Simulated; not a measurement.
Ta5N

```yaml
crystal:
  lattice:
    - [3.25085, 0.00000, 0.00000]
    - [0.00000, 3.25085, 0.00000]
    - [0.00000, 0.00000, 18.18792]
  atoms:
    - { symbol: Ta, position: [0.50000, 0.50000, 0.11319] }
    - { symbol: Ta, position: [0.00000, 0.00000, 0.61319] }
    - { symbol: Ta, position: [0.00000, 0.00000, 0.38681] }
    - { symbol: Ta, position: [0.50000, 0.50000, 0.88681] }
    - { symbol: Ta, position: [0.00000, 0.00000, 0.00000] }
    - { symbol: Ta, position: [0.50000, 0.50000, 0.50000] }
    - { symbol: Ta, position: [0.00000, 0.00000, 0.20403] }
    - { symbol: Ta, position: [0.50000, 0.50000, 0.70403] }
    - { symbol: Ta, position: [0.50000, 0.50000, 0.29597] }
    - { symbol: Ta, position: [0.00000, 0.00000, 0.79597] }
    - { symbol: N, position: [0.50000, 0.50000, 0.00000] }
    - { symbol: N, position: [0.00000, 0.00000, 0.50000] }
```

Space group I4/mmm; a generated structure, not necessarily the stable one.

The calculation used an electronic-structure code, DFT PBE, spin-orbit coupling, plane waves, PAW.

What will maps of the valence pseudo-density and electron localisation function show?

Answer. Ta–N (2.30 Å): ρ at the midpoint is about 0.42 e/Å³; the ELF peaks at about 0.80 in the valence shell of N, 0.7 Å from its nucleus, and is about 0.15 at the midpoint; no localised pair shows between them.

Does the calculation make it a metal, or give it a gap?

Answer. It has no gap at the Fermi level in this calculation; for some compounds with open d or f shells that is a failure of the functional, or of the magnetic order tried, and not a property.

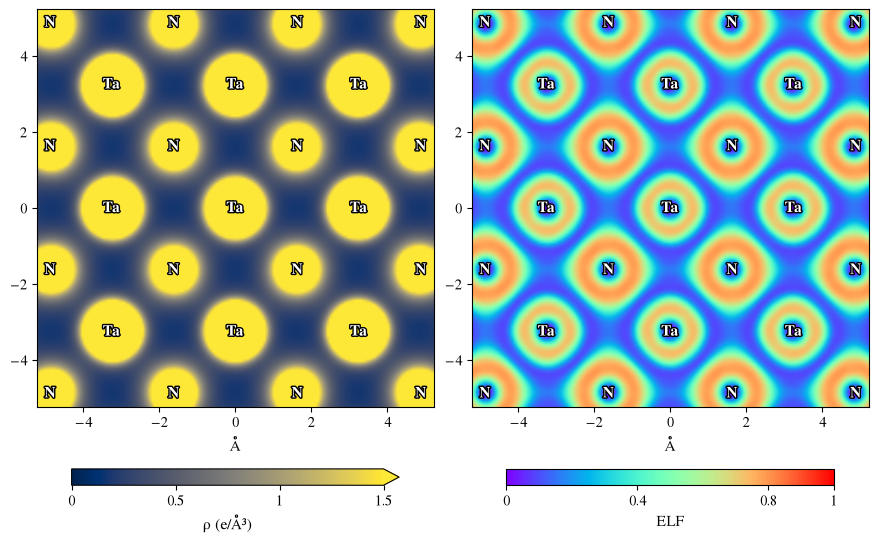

Computed valence pseudo-density and electron localisation function on the (001) plane of the conventional cell, in this order. 

Core electrons are frozen (PAW), and the valence fields are smoothed inside the atomic spheres.

The PBE single point with spin-orbit coupling behind this (6 atoms in its input) needed 9.4 min on one thread of Intel Xeon Platinum 8488C (Sapphire Rapids), with a peak memory of 2.2 GiB. Launch command: `dft run input.yaml --threads 1 --pin off --max-ram 2560MiB --backend cpu --events-out ev --progress --plain --runs-dir out`. The host was shared with other jobs. The program was a development build.
